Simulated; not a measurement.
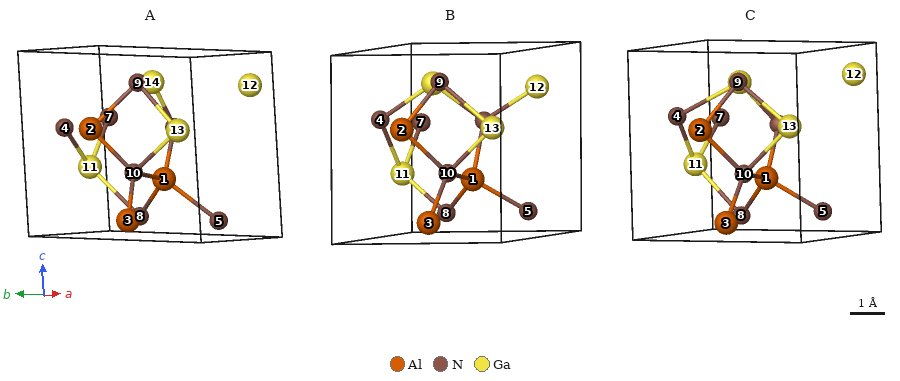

3 geometries from one relaxation of an amorphous cell of composition Al$_{3}$Ga$_{4}$N$_{7}$ (coarse preliminary run), in shuffled order. The picture is a ball-and-stick view of the cell of the calculation, seen from a free direction.

Case: the last frame of the dynamics.

All numbers below come from DFT PBE, scalar-relativistic, plane waves, PAW. Settings: plane-wave cutoff 420 eV; k-point mesh 3 × 2 × 3; occupations gaussian; smearing width 0.1 eV; mesh shifted by (0, 0.5, 0); no spin polarisation; cell and atoms relaxed; force threshold 0.04 eV/Å; at most 70 steps.

Q: Put them in the order of the run, from the start to the converged end.

A: A, C, B. They are steps 0, 5, 15, at +173 meV per atom, +68.5 meV per atom relative to the last. The largest move relative to the cell is that of a Ga atom, 0.88 Å roughly along [−1 3 0]. Largest moves by element: Ga 0.88 Å, N 0.46 Å, Al 0.39 Å. The volume changes by +3.5 %, with a 5.424 → 5.558 Å (+2.5 %), b 5.677 → 5.625 Å (−0.9 %), c 5.504 → 5.598 Å (+1.7 %), α 86.2° → 91.2°, β 92.1° → 88.2°, γ 90.5° → 88.6°. Among the contacts that change: Ga–N 2.147 → 3.330 Å, Ga–N 2.172 → 3.280 Å, Ga–N 2.999 → 2.028 Å, Ga–N 2.115 → 1.904 Å. New near contacts form, among them: Ga–N (2.99 → 2.02 Å), Ga–N (3.00 → 2.03 Å). Near contacts open, among them: Ga–N (2.15 → 3.33 Å), Ga–N (2.17 → 3.28 Å). Among the angles between lasting bonds that change: Al–N–Ga 83.8° → 113.3°, Al–N–Ga 153.5° → 125.4°, Ga–N–Ga 88.8° → 116.8°. Over 12 accepted moves (15 points after the start) the energy falls by 173 meV per atom. The largest force component goes from 2.1 to 0.037 eV/Å. The pressure goes from 5.89 to 0.05 GPa. The line search rejected the trial step at point 10 of the run, counted from 0. The SCF was repeated twice at an unchanged geometry on a basis and grid sized afresh for the cell, which shifted the energy by 2.9 meV per atom at most.

Limits of the set-up: the periodic images lie only 5.4 Å apart, so the values are limited by the cell's size.

Cost: the PBE cell relaxation behind this (14 atoms in its input) took 3.4 min on 2 threads of Intel Xeon at 2.5 GHz (Skylake/Cascade Lake), with a peak memory of 0.5 GiB. Command: `dft run input.yaml --threads 2 --pin off --max-ram 5120MiB --backend cpu --events-out ev --progress --plain --runs-dir out`. The host was shared, so the time is rough. The program was a development build.
